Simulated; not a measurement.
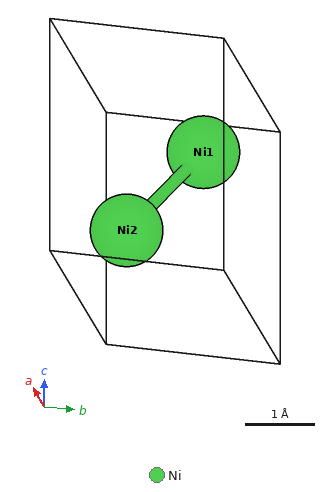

*The input geometry (ball-and-stick view of the cell of the calculation, seen at an oblique angle; atoms are numbered from 1 in the order of the input).*

Near neighbours in the crystal (not all of them lie inside the picture): Ni has 12 Ni at 2.54 to 2.60 Å.

# Geometry relaxation of Ni (part 1 of 2)

- system: Ni (P6₃/mmc, 2 atoms in the cell)
- method: DFT HSE06, scalar-relativistic, plane waves, PAW, spin-polarised (unnamed code)

The structure was made by a generator; it need not be a known phase. It belongs to a series of runs on one base structure; here: volume 12.006 Å³/atom. Figures and captions count atoms from 1; the log counts them from 0 in places.

## Output
```
Engine: dft, x86_64-unknown-linux-gnu
Pseudopotentials: kind: paw
Pseudopotential: Ni, paw, valence charge 18, recommended cutoff 420 eV (normal), Ni.paw
Functional definition: HSE06
  parameter a = 0.25
  parameter omega = 0.11/bohr
  exchange = pbe_x - a*pbe_x_sr(omega) + a*exact_x_sr(omega)
  correlation = pbe_c
Crystal: 2 atoms, lattice volume = 24.012 Å³
Basis set: ecut = 600 eV, 797 PW (Γ), exchange–correlation on 48×48×80 points (8 copies of the dense FFT grid, shifted against one another)
Bands: 24, of which v1, the nominal top of the filled ones, is band 18 counted from 1 (17 counted from 0)
Symmetry: 24 space group operations
Space group: P63/mmc (ITA 194), of the structure as read, at distance tolerance 2.9e-5 Å
Magnetic group: BNS 194.263 (UNI 1493), of the structure as read, at distance tolerance 2.9e-5 Å
k-points: 56 of 600
Non-local potential: Ni, projectors of the file, l = 0: 3, l = 1: 2, l = 2: 3, l = 3: 1
PAW form: soft (Blöchl's): semilocal exchange-correlation on the pseudo side does not see the compensation charge
PAW frozen core: Ni, regenerated for the run's functional, and the local potential with it (the file was generated under x = pbe(κ = 0.804, μ = 0.2195149727645171), c = pbe(β = 0.06672455060314922))
PAW one-centre angular grid: Ni, 590 points (default); XC on 96 Gauss nodes
Initial density: superposition of atomic densities (chi_scale 0.1, normalization cell)
Starting moments: Σ|m| = 2.24 μB on 2 of 2 sites
Initial wavefunctions: pseudopotential atomic-orbital guess
Functional: x = pbe(κ = 0.804, μ = 0.2195149727645171), c = pbe(β = 0.06672455060314922), warm-up for x = pbe(κ = 0.804, μ = 0.2195149727645171) + 0.25 (exact − pbe) at short range (hse, ω = 0.20786987370883472 Å⁻¹), c = pbe(β = 0.06672455060314922); HSE06 as pw.x's `hse` composes it (authors' and Libxc's form: `xc: wpbeh`)
iter 1 solved again at ethr=9.30e-4 eV; its pass at ethr=1.00e-1 eV (dr2=3.35e-1 eV) is discarded
SCF iter   1: F=—  HF=-11679.216769 eV  |F-HF|=—  |Δ(HF+E_count)|=         —  Δρ=5.82e-2 (↑1.82e-2 ↓5.82e-2)  dr2=3.61e-1  dr2_m=2.57e-1  M=1.398 μB ∫|m|=1.526 μB  β_m=0.30  ethr=9.30e-4  ⟨swp⟩=5.1  Hψ=15472  notcnv=0
preconditioner: auto → none  [metal: Δε(μ)=0.006 eV  Ē_g=10.739 eV  σ=0.050 eV  W_gap=0.07  n_scr=8 (ndim 8)  ℏωp=33.9 eV  f_vac=0.000  D(μ)=4.57/eV (n_scr^D=96)  sad-step TF]
SCF iter   2: F=—  HF=-11679.242335 eV  |F-HF|=—  |Δ(HF+E_count)|=   2.56e-2  Δρ=3.20e-2 (↑1.60e-2 ↓3.20e-2)  dr2=6.00e-2  dr2_m=1.18e-1  M=1.400 μB ∫|m|=1.545 μB  β_m=0.30  ethr=9.30e-4  ⟨swp⟩=2.1  Hψ=5389  notcnv=0  defer=1
SCF iter   3: F=—  HF=-11679.260961 eV  |F-HF|=—  |Δ(HF+E_count)|=   1.86e-2  Δρ=2.03e-2 (↑1.32e-2 ↓2.03e-2)  dr2=1.45e-2  dr2_m=5.97e-2  M=1.390 μB ∫|m|=1.550 μB  β_m=0.30  ethr=1.67e-4  ⟨swp⟩=2.8  Hψ=5575  notcnv=0  defer=14
iter 4 solved again at ethr=1.41e-6 eV; its pass at ethr=4.03e-5 eV (dr2=5.08e-4 eV) is discarded
SCF iter   4: F=—  HF=-11679.262977 eV  |F-HF|=—  |Δ(HF+E_count)|=   2.02e-3  Δρ=1.26e-2 (↑1.20e-2 ↓1.26e-2)  dr2=3.58e-4  dr2_m=3.30e-2  M=1.375 μB ∫|m|=1.547 μB  β_m=0.30  ethr=1.41e-6  ⟨swp⟩=4.2  Hψ=13297  notcnv=0  defer=6
eigensolver tolerance schedule: the retry pair's looser diagonalisation over-reported the residual by 0.42 of it (diagonalisation noise at 0.44 of the residual, at the tolerance the schedule requests for it); recorded, not acted on — ethr = c·dr2/N_el stays at c = 1.0e-1
SCF iter   5: F=—  HF=-11679.270451 eV  |F-HF|=—  |Δ(HF+E_count)|=   7.47e-3  Δρ=1.01e-2 (↑1.01e-2 ↓7.70e-3)  dr2=8.67e-4  dr2_m=1.73e-2  M=1.367 μB ∫|m|=1.548 μB  β_m=0.30  ethr=9.95e-7  ⟨swp⟩=3.5  Hψ=6390  notcnv=0  defer=3
SCF iter   6: F=—  HF=-11679.275111 eV  |F-HF|=—  |Δ(HF+E_count)|=   4.66e-3  Δρ=7.01e-3 (↑7.01e-3 ↓5.72e-3)  dr2=3.11e-4  dr2_m=8.87e-3  M=1.361 μB ∫|m|=1.550 μB  β_m=0.30  ethr=9.95e-7  ⟨swp⟩=3.0  Hψ=6835  notcnv=0  defer=1
SCF iter   7: F=—  HF=-11679.277076 eV  |F-HF|=—  |Δ(HF+E_count)|=   1.96e-3  Δρ=4.81e-3 (↑4.81e-3 ↓4.14e-3)  dr2=9.16e-5  dr2_m=4.39e-3  M=1.359 μB ∫|m|=1.552 μB  β_m=0.30  ethr=8.63e-7  ⟨swp⟩=2.3  Hψ=4810  notcnv=0
Mixer restart at iter 7: flushing history
spin-set hold released at iteration 7 (site moments contracting): the magnetisation degrees of freedom join the quasi-Newton model from the next iteration; the mixer history was flushed
SCF iter   8: F=—  HF=-11679.278029 eV  |F-HF|=—  |Δ(HF+E_count)|=   9.52e-4  Δρ=3.18e-3 (↑3.18e-3 ↓2.99e-3)  dr2=8.09e-6  dr2_m=2.09e-3  M=1.358 μB ∫|m|=1.554 μB  β_m=0.63  ethr=2.54e-7  ⟨swp⟩=3.3  Hψ=5402  notcnv=0
SCF iter   9: F=—  HF=-11679.279228 eV  |F-HF|=—  |Δ(HF+E_count)|=   1.20e-3  Δρ=1.51e-3 (↑1.02e-3 ↓1.51e-3)  dr2=8.53e-4  dr2_m=1.55e-5  M=1.357 μB ∫|m|=1.565 μB  β_m=0.42  ethr=2.25e-8  ⟨swp⟩=5.0  Hψ=9497  notcnv=0
SCF iter  10: F=—  HF=-11679.279057 eV  |F-HF|=—  |Δ(HF+E_count)|=   1.71e-4  Δρ=2.62e-4 (↑1.81e-4 ↓2.62e-4)  dr2=8.97e-7  dr2_m=1.05e-5  M=1.357 μB ∫|m|=1.564 μB  β_m=0.71  ethr=2.25e-8  ⟨swp⟩=5.0  Hψ=8811  notcnv=0
SCF iter  11: F=—  HF=-11679.279068 eV  |F-HF|=—  |Δ(HF+E_count)|=   1.10e-5  Δρ=1.82e-4 (↑8.74e-5 ↓1.82e-4)  dr2=1.24e-6  dr2_m=3.91e-6  M=1.357 μB ∫|m|=1.565 μB  β_m=0.86  ethr=2.49e-9  ⟨swp⟩=4.0  Hψ=6189  notcnv=0  defer=2
SCF iter  12: F=—  HF=-11679.279073 eV  |F-HF|=—  |Δ(HF+E_count)|=   4.88e-6  Δρ=3.01e-5 (↑9.89e-6 ↓3.01e-5)  dr2=4.92e-8  dr2_m=4.66e-8  M=1.357 μB ∫|m|=1.567 μB  β_m=0.78  ethr=2.49e-9  ⟨swp⟩=4.4  Hψ=7082  notcnv=0  defer=1
SCF iter  13: F=—  HF=-11679.279073 eV  |F-HF|=—  |Δ(HF+E_count)|=   4.51e-9  Δρ=5.10e-6 (↑2.71e-6 ↓5.10e-6)  dr2=1.11e-9  dr2_m=2.35e-9  M=1.357 μB ∫|m|=1.567 μB  β_m=0.87  ethr=1.37e-10  ⟨swp⟩=3.2  Hψ=5571  notcnv=0  defer=1
SCF iter  14: F=-11679.279073 eV  HF=-11679.279073 eV  |F-HF|=1.53e-10  |Δ(HF+E_count)|=   3.94e-9  Δρ=1.87e-6 (↑7.21e-7 ↓1.87e-6)  dr2=6.70e-11  dr2_m=3.55e-10  M=1.357 μB ∫|m|=1.567 μB  ethr=3.09e-12  ⟨swp⟩=4.2  Hψ=8384  notcnv=0  defer=1
SCF 1 converged in 14 iterations: F = -11679.279073 eV  dr2 = 6.70e-11
  greatest PAW one-centre occupation: 1.001 electrons in one spin orbital (limit 2), on the Ni atom at site 1 (counted from 0), in its partial waves of l = 1
Initial density: handed on by an earlier stage of this run
Starting moments: Σ|m| = 2.24 μB on 2 of 2 sites; this step starts from the density that it was given
Initial wavefunctions: those handed on with the density
Functional: x = pbe(κ = 0.804, μ = 0.2195149727645171) + 0.25 (exact − pbe) at short range (hse, ω = 0.20786987370883472 Å⁻¹), c = pbe(β = 0.06672455060314922); HSE06 as pw.x's `hse` composes it (authors' and Libxc's form: `xc: wpbeh`)
Exchange kernel: α = 0.2500, screened, ω = 0.2079 Å⁻¹, Wigner–Seitz truncation, v(0) = 1046.8532 eV·Å³, q-mesh 10×10×6, nearest image of the exchange supercell L = 24.56 Å, pair-density grid 15×15×24, without the augmentation charges, whose exchange is taken in its separable form by FFT convolution over the k-point mesh (sized by the pseudopotential files, 20×20×36 at the most), smooth part of the exact exchange by density-matrix convolution
Frozen-core exchange: fock
iter 1 solved again at ethr=1.24e-3 eV; its pass at ethr=1.00e-1 eV (dr2=4.47e-1 eV) is discarded
SCF iter   1: F=—  HF=-11674.785361 eV  |F-HF|=—  |Δ(HF+E_count)|=         —  Δρ=4.29e-2 (↑4.29e-2 ↓1.54e-2)  dr2=5.14e-1  dr2_m=4.52e-2  M=1.395 μB ∫|m|=1.781 μB  β_m=0.30  ethr=1.24e-3  ⟨swp⟩=2.2  Hψ=10774  notcnv=0
preconditioner: auto → none  [metal: Δε(μ)=0.012 eV  Ē_g=12.697 eV  σ=0.050 eV  W_gap=0.13  n_scr=8 (ndim 8)  ℏωp=33.9 eV  f_vac=0.000  D(μ)=2.89/eV (n_scr^D=36)]
SCF iter   2: F=—  HF=-11674.742195 eV  |F-HF|=—  |Δ(HF+E_count)|=   4.32e-2  Δρ=1.55e-2 (↑1.40e-2 ↓1.55e-2)  dr2=9.35e-3  dr2_m=4.61e-2  M=1.397 μB ∫|m|=1.865 μB  β_m=0.33  ethr=1.24e-3  ⟨swp⟩=3.0  Hψ=5827  notcnv=0
SCF iter   3: F=—  HF=-11674.744790 eV  |F-HF|=—  |Δ(HF+E_count)|=   2.60e-3  Δρ=1.44e-2 (↑1.44e-2 ↓9.34e-3)  dr2=1.61e-2  dr2_m=2.93e-2  M=1.397 μB ∫|m|=1.899 μB  β_m=0.55  ethr=6.33e-6  ⟨swp⟩=4.2  Hψ=9071  notcnv=0
SCF iter   4: F=—  HF=-11674.763219 eV  |F-HF|=—  |Δ(HF+E_count)|=   1.84e-2  Δρ=8.00e-3 (↑4.58e-3 ↓8.00e-3)  dr2=7.09e-3  dr2_m=8.19e-3  M=1.400 μB ∫|m|=2.018 μB  β_m=0.79  ethr=6.33e-6  ⟨swp⟩=4.5  Hψ=8349  notcnv=0
SCF iter   5: F=—  HF=-11674.781523 eV  |F-HF|=—  |Δ(HF+E_count)|=   1.83e-2  Δρ=6.33e-3 (↑1.50e-3 ↓6.33e-3)  dr2=3.07e-2  dr2_m=2.25e-3  M=1.419 μB ∫|m|=2.145 μB  β_m=0.69  ethr=3.38e-6  ⟨swp⟩=4.8  Hψ=9422  notcnv=0
SCF iter   6: F=-11674.818256 eV  HF=-11674.812287 eV  |F-HF|=5.97e-3  |Δ(HF+E_count)|=   3.08e-2  Δρ=1.60e-2 (↑5.26e-3 ↓1.60e-2)  dr2=1.58e-1  dr2_m=1.99e-2  M=1.410 μB ∫|m|=2.207 μB  β_m=0.52  ethr=3.38e-6  ⟨swp⟩=4.4  Hψ=9070  notcnv=0  recentre
SCF iter   7: F=-11674.732569 eV  HF=-11674.731565 eV  |F-HF|=1.00e-3  |Δ(HF+E_count)|=   8.07e-2  Δρ=1.47e-2 (↑3.35e-3 ↓1.47e-2)  dr2=1.97e-1  dr2_m=1.50e-2  M=1.408 μB ∫|m|=2.220 μB  β_m=0.40  ethr=3.38e-6  ⟨swp⟩=3.1  Hψ=6117  notcnv=0
SCF iter   8: F=-11675.008865 eV  HF=-11675.007477 eV  |F-HF|=1.39e-3  |Δ(HF+E_count)|=   2.76e-1  Δρ=1.36e-2 (↑2.09e-3 ↓1.36e-2)  dr2=9.30e-2  dr2_m=1.13e-2  M=1.459 μB ∫|m|=2.269 μB  β_m=0.67  ethr=3.38e-6  ⟨swp⟩=4.2  Hψ=8578  notcnv=0
SCF iter   9: F=-11674.956849 eV  HF=-11674.947956 eV  |F-HF|=8.89e-3  |Δ(HF+E_count)|=   5.95e-2  Δρ=1.66e-2 (↑4.44e-3 ↓1.66e-2)  dr2=1.10e-1  dr2_m=1.80e-2  M=1.459 μB ∫|m|=2.198 μB  β_m=0.60  ethr=3.38e-6  ⟨swp⟩=4.3  Hψ=7936  notcnv=0  recentre
Mixer restart at iter 9: flushing history
SCF iter  10: F=—  HF=-11674.951544 eV  |F-HF|=—  |Δ(HF+E_count)|=   3.59e-3  Δρ=2.08e-2 (↑1.27e-2 ↓2.08e-2)  dr2=1.53e-1  dr2_m=4.34e-2  M=1.488 μB ∫|m|=2.243 μB  β_m=0.67  ethr=3.38e-6  ⟨swp⟩=4.3  Hψ=9814  notcnv=0
SCF iter  11: F=—  HF=-11674.959016 eV  |F-HF|=—  |Δ(HF+E_count)|=   7.47e-3  Δρ=1.34e-2 (↑3.04e-3 ↓1.34e-2)  dr2=1.48e-1  dr2_m=1.41e-2  M=1.443 μB ∫|m|=2.191 μB  β_m=0.83  ethr=3.38e-6  ⟨swp⟩=4.1  Hψ=9102  notcnv=0
SCF iter  12: F=—  HF=-11674.987181 eV  |F-HF|=—  |Δ(HF+E_count)|=   2.82e-2  Δρ=2.04e-2 (↑1.14e-2 ↓2.04e-2)  dr2=2.58e-1  dr2_m=6.07e-3  M=1.559 μB ∫|m|=2.245 μB  β_m=0.58  ethr=3.38e-6  ⟨swp⟩=5.0  Hψ=10496  notcnv=0  recentre
SCF iter  13: F=—  HF=-11674.958979 eV  |F-HF|=—  |Δ(HF+E_count)|=   2.82e-2  Δρ=1.94e-3 (↑4.16e-4 ↓1.94e-3)  dr2=1.20e-1  dr2_m=2.98e-4  M=1.472 μB ∫|m|=2.188 μB  β_m=0.64  ethr=3.38e-6  ⟨swp⟩=5.0  Hψ=9890  notcnv=0
SCF iter  14: F=—  HF=-11674.958968 eV  |F-HF|=—  |Δ(HF+E_count)|=   1.11e-5  Δρ=2.03e-4 (↑2.03e-4 ↓8.91e-5)  dr2=5.47e-6  dr2_m=3.50e-6  M=1.480 μB ∫|m|=2.187 μB  β_m=0.70  ethr=8.04e-7  ⟨swp⟩=3.4  Hψ=5544  notcnv=0
SCF iter  15: F=—  HF=-11674.958971 eV  |F-HF|=—  |Δ(HF+E_count)|=   3.49e-6  Δρ=5.65e-5 (↑2.25e-5 ↓5.65e-5)  dr2=1.63e-7  dr2_m=3.13e-7  M=1.479 μB ∫|m|=2.186 μB  β_m=0.77  ethr=1.52e-8  ⟨swp⟩=3.8  Hψ=6367  notcnv=0
SCF iter  16: F=—  HF=-11674.958972 eV  |F-HF|=—  |Δ(HF+E_count)|=   2.05e-7  Δρ=9.71e-6 (↑4.05e-6 ↓9.71e-6)  dr2=4.79e-9  dr2_m=9.96e-9  M=1.480 μB ∫|m|=2.186 μB  β_m=0.86  ethr=4.54e-10  ⟨swp⟩=4.0  Hψ=7036  notcnv=0
SCF iter  17: F=—  HF=-11674.958972 eV  |F-HF|=—  |Δ(HF+E_count)|=   7.80e-9  Δρ=3.34e-6 (↑1.80e-6 ↓3.34e-6)  dr2=3.13e-9  dr2_m=2.36e-10  M=1.480 μB ∫|m|=2.186 μB  β_m=0.84  ethr=1.33e-11  ⟨swp⟩=4.1  Hψ=6464  notcnv=0
SCF iter  18: F=-11674.958972 eV  HF=-11674.958972 eV  |F-HF|=2.36e-11  |Δ(HF+E_count)|=  4.87e-10  Δρ=5.45e-7 (↑5.45e-7 ↓5.28e-7)  dr2=8.19e-12  dr2_m=5.74e-11  M=1.480 μB ∫|m|=2.186 μB  ethr=8.70e-12  ⟨swp⟩=2.8  Hψ=4985  notcnv=0
SCF 2 converged in 18 iterations: F = -11674.958972 eV  dr2 = 8.19e-12
[... from here on the iterations of each SCF are left out, up to the last one ...]
hybrid outer 1: dexx = +7.837e-1 eV, tail = 7.35e-1 eV
Exchange kernel: α = 0.2500, screened, ω = 0.2079 Å⁻¹, Wigner–Seitz truncation, v(0) = 1046.8532 eV·Å³, q-mesh 10×10×6, nearest image of the exchange supercell L = 24.56 Å, pair-density grid 15×15×24, without the augmentation charges, whose exchange is taken in its separable form by FFT convolution over the k-point mesh (sized by the pseudopotential files, 20×20×36 at the most), smooth part of the exact exchange by density-matrix convolution
Frozen-core exchange: fock
preconditioner: auto → none  [metal: Δε(μ)=0.021 eV  Ē_g=12.718 eV  σ=0.050 eV  W_gap=0.22  n_scr=8 (ndim 8)  ℏωp=33.9 eV  f_vac=0.000  D(μ)=1.71/eV (n_scr^D=22)]
SCF 3 converged in 8 iterations: F = -11675.154470 eV  dr2 = 4.71e-11
  Residual-converged pass: ⟨swp⟩=3.3  Hψ=5554  notcnv=0  max |occ|·‖R‖ = 7.5e-7 eV (tolerance 7.5e-7 eV)  dr2=4.52e-11  dr2_m=4.21e-11  dr2_onsite=9.02e-11  max |Δocc| = 1.3e-10
hybrid outer 2: dexx = +5.891e-2 eV, tail = 3.52e-1 eV, magnetization grown 1.0232 times (not accepted), Δε = 5.93e-1 eV (about 1.77e0 eV left of the loop's levels)
Exchange kernel: α = 0.2500, screened, ω = 0.2079 Å⁻¹, Wigner–Seitz truncation, v(0) = 1046.8532 eV·Å³, q-mesh 10×10×6, nearest image of the exchange supercell L = 24.56 Å, pair-density grid 15×15×24, without the augmentation charges, whose exchange is taken in its separable form by FFT convolution over the k-point mesh (sized by the pseudopotential files, 20×20×36 at the most), smooth part of the exact exchange by density-matrix convolution
Frozen-core exchange: fock
preconditioner: auto → none  [metal: Δε(μ)=0.019 eV  Ē_g=12.807 eV  σ=0.050 eV  W_gap=0.21  n_scr=8 (ndim 8)  ℏωp=33.9 eV  f_vac=0.000  D(μ)=1.59/eV (n_scr^D=22)]
SCF 4 converged in 10 iterations: F = -11675.269375 eV  dr2 = 1.23e-11
  Residual-converged pass: ⟨swp⟩=3.5  Hψ=6270  notcnv=0  max |occ|·‖R‖ = 7.5e-7 eV (tolerance 7.5e-7 eV)  dr2=1.25e-11  dr2_m=2.74e-12  dr2_onsite=4.62e-11  max |Δocc| = 7.9e-10
hybrid outer 3: dexx = +5.747e-2 eV, tail = 4.46e0 eV, first dr2_mag = 1.83e-2 eV (risen), magnetization grown 1.0366 times (not accepted), Δε = 5.56e-1 eV (about 1.76e0 eV left of the loop's levels), ΔF = 3.70e-17 eV/Å (tail 2.98e-15)
Exchange kernel: α = 0.2500, screened, ω = 0.2079 Å⁻¹, Wigner–Seitz truncation, v(0) = 1046.8532 eV·Å³, q-mesh 10×10×6, nearest image of the exchange supercell L = 24.56 Å, pair-density grid 15×15×24, without the augmentation charges, whose exchange is taken in its separable form by FFT convolution over the k-point mesh (sized by the pseudopotential files, 20×20×36 at the most), smooth part of the exact exchange by density-matrix convolution
Frozen-core exchange: fock
preconditioner: auto → none  [metal: Δε(μ)=0.003 eV  Ē_g=12.882 eV  σ=0.050 eV  W_gap=0.04  n_scr=8 (ndim 8)  ℏωp=33.9 eV  f_vac=0.000  D(μ)=1.70/eV (n_scr^D=22)]
SCF 5 converged in 9 iterations: F = -11675.372872 eV  dr2 = 4.47e-10
  Residual-converged pass: ⟨swp⟩=4.1  Hψ=8337  notcnv=0  max |occ|·‖R‖ = 7.2e-7 eV (tolerance 7.5e-7 eV)  dr2=1.91e-10  dr2_m=1.93e-11  dr2_onsite=1.60e-10  max |Δocc| = 1.2e-10
hybrid outer 4: dexx = +3.661e-2 eV, tail = 3.67e0 eV, magnetization grown 1.0422 times (not accepted), Δε = 7.19e-1 eV (about 4.75e0 eV left of the loop's levels), ΔF = 2.78e-17 eV/Å (tail 2.24e-15)
Exchange kernel: α = 0.2500, screened, ω = 0.2079 Å⁻¹, Wigner–Seitz truncation, v(0) = 1046.8532 eV·Å³, q-mesh 10×10×6, nearest image of the exchange supercell L = 24.56 Å, pair-density grid 15×15×24, without the augmentation charges, whose exchange is taken in its separable form by FFT convolution over the k-point mesh (sized by the pseudopotential files, 20×20×36 at the most), smooth part of the exact exchange by density-matrix convolution
Frozen-core exchange: fock
preconditioner: auto → none  [insulator: Δε(μ)=0.065 eV  Ē_g=12.957 eV  σ=0.050 eV  W_gap=0.56  n_scr=8 (ndim 8)  ℏωp=33.9 eV  f_vac=0.000  D(μ)=0.44/eV (n_scr^D=2)]
SCF 6 converged in 8 iterations: F = -11675.433775 eV  dr2 = 3.99e-10
```

Cost: the HSE06 fixed-volume relaxation behind this (2 atoms in its input) took 2.3 min on 4 threads (processor not recorded). The unnamed code was a development build.
